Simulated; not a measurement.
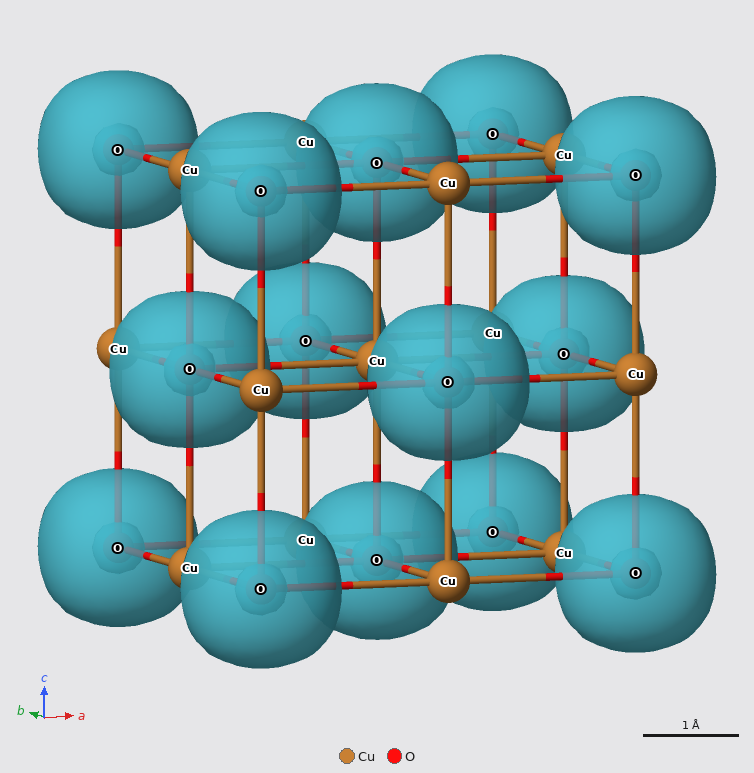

*CuO. Isosurface of the ELF at 0.6 (cyan), seen slightly off an axis. Only the valence region is drawn (cores and ρ < 0.01 e/Å³ removed). Sticks mark near contacts.*

Space group Fm-3m; a structure generated by program, which may or may not match a known phase; computed without spin polarisation.

All numbers below come from DFT PBE, scalar-relativistic, plane waves, PAW.

Core electrons are frozen (PAW), and the valence fields are smoothed inside the atomic spheres.

Input

```
crystal:
  lattice:
    - [-1.5346847493, 1.5346847493, 2.0434534516]
    - [1.5346847493, -1.5346847493, 2.0434534516]
    - [1.5346847493, 1.5346847493, -2.0434534516]
  atoms:
    - { symbol: Cu, position: [0.5, 0.5, 0.0] }
    - { symbol: O, position: [0.0, 0.0, 0.0] }
basis:
  ecutwfc: 420
kpoints:
  mp_grid: { grid: [26, 26, 26] }
hamiltonian:
  xc: pbe
scf:
  occupations: { method: gaussian, width: 0.1 }
output:
  forces: true
  stress: true
  eigenvalues: true
  write_density: true
  write_potential: true
  elf: true
  volumetric_format: npy
relax:
  adjacent_minimum: "off"
  f_tol: 0.01
  max_steps: 80
  cell: { stress_tol: 0.05 }
```

Launched as:

```sh
dft run input.yaml --threads 1 --pin off --max-ram 2560MiB --backend cpu --events-out ev --progress --plain --runs-dir out
```

Below, planes, directions and counts refer to the conventional cell (a = 4.25 Å, b = 4.25 Å, c = 4.24 Å, α = 90.00°, β = 90.00°, γ = 90.00°).

The fields are those of the run's last geometry, not of the input's.

### Identify the bonds, lone pairs and shells in this picture.

At this value the surface marks out four regions wrapped around O (the valence shell of each), counted in one cell of 8 atoms. Any copies at cell faces, edges or corners count once. Along the contacts the grid gives the following. Cu–O (2.12 Å): the ELF peaks at about 0.80 in the valence shell of O, 0.6 Å from its nucleus, and is about 0.15 at the midpoint: no shared electron pair shows on this line.

### Does the calculation make it a metal, or give it a gap?

It has no gap at the Fermi level in this calculation; for some compounds with open d or f shells that is a failure of the functional, or of the magnetic order tried, and not a property.

A run of the PBE cell relaxation behind this (2 atoms in its input) took 7 min of wall time on one thread of Intel Xeon Platinum 8259CL (Skylake/Cascade Lake), with a peak memory of 0.78 GiB. The host was shared with other jobs. The program was a development build.
